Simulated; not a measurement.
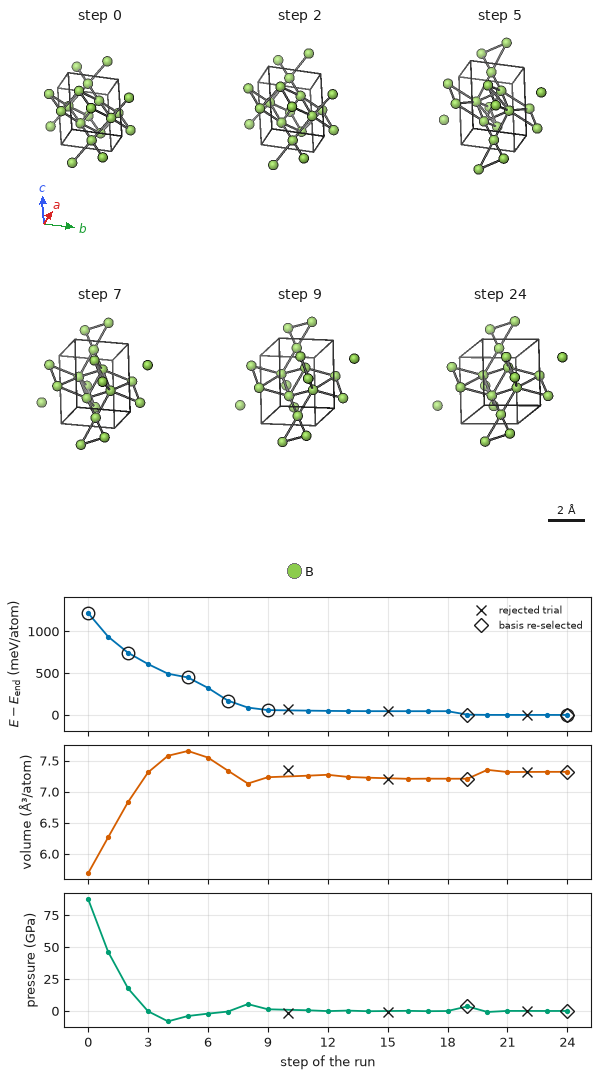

Frames of a relaxation of crystalline B (a generated structure, set up in C2/m) (coarse preliminary run), marked on the history of the run. The picture is a ball-and-stick view of the cell of the calculation, seen from a free direction.

Computed with DFT PBE, scalar-relativistic, plane waves, PAW.

Input
```yaml
crystal:
  lattice:
    - [2.3643328, -1.67259902, 0.0]
    - [2.3643328, 1.67259902, 0.0]
    - [-1.22829799, 0.0, 3.59646742]
  atoms:
    - { symbol: B, position: [0.5, 0.5, 0.0] }
    - { symbol: B, position: [0.1575, 0.1575, 0.655] }
    - { symbol: B, position: [0.8425, 0.8425, 0.345] }
    - { symbol: B, position: [0.6637, 0.6637, 0.67499998] }
    - { symbol: B, position: [0.3363, 0.3363, 0.32500002] }
basis:
  ecutwfc: 420
kpoints:
  mp_grid: { grid: [6, 6, 6] }
hamiltonian:
  xc: pbe
scf:
  occupations: { method: gaussian, width: 0.1 }
  lower_state_search: "off"
output:
  forces: true
  stress: true
  eigenvalues: true
relax:
  adjacent_minimum: "off"
  f_tol: 0.04
  max_steps: 70
  cell: { stress_tol: 0.4 }
```

Command:
```bash
dft run input.yaml --threads 1 --pin off --max-ram 2560MiB --backend cpu --events-out ev --progress --plain --runs-dir out
```

> What happens along the run?

Over 19 accepted moves (24 points after the start) the energy falls by 1220 meV per atom. Largest force component: 2.6 eV/Å at the start, 0.012 eV/Å at the end. Pressure: 87.69 GPa at the start and 0.07 GPa at the end. The line search rejected the trial steps at points 10, 15, 22 of the run, counted from 0. At 2 points the geometry stayed and the basis and grid were re-selected for the new cell (energy shift of 41.6 meV per atom at most each time). The largest moves relative to the cell, 0.83 Å, are those of B2 and B3. B2 goes along [1 1 0]. The drawn cell changes as follows: a = b 2.896 → 3.353 Å (+15.8 %), c 3.800 → 4.365 Å (+14.9 %), α 105.3° → 101.2°, β 105.3° → 101.2°, γ 70.6° → 49.8°; the volume changes by +28.7 %. Among the contacts that change: B2–B3 1.572 → 3.515 Å, B2–B5 2.334 → 2.913 Å, B2–B4 2.370 → 1.884 Å, B2–B3 (another image) 2.370 → 1.915 Å. Near contacts open: B2–B3 (1.57 → 3.52 Å). Among the angles between lasting bonds that change: B5–B3–B5 175.1° → 100.5°, B1–B3–B4 89.6° → 114.9°, B3–B4–B5 88.1° → 64.1°. The space group stays C2/m (No. 12). Energy changes below include the shifts from bases selected anew. From step 0 to 2: B atoms move most (0.08 Å), volume +20.2 %, energy −476 meV per atom. From step 2 to 5: B atoms move most (0.52 Å), volume +12.0 %, energy −296 meV per atom. From step 5 to 7: B atoms move most (0.19 Å), volume −4.1 %, energy −277 meV per atom. From step 7 to 9: B atoms move most (0.11 Å), volume −1.4 %, energy −113 meV per atom. From step 9 to 24: B atoms move most (0.09 Å), volume +1.2 %, energy −58.2 meV per atom.

Run time: the PBE cell relaxation behind this (5 atoms in its input) took 49 s on one thread of Intel Xeon Platinum 8259CL (Skylake/Cascade Lake), with a peak memory of 0.38 GiB. The host was shared with other jobs. The program was a development build.
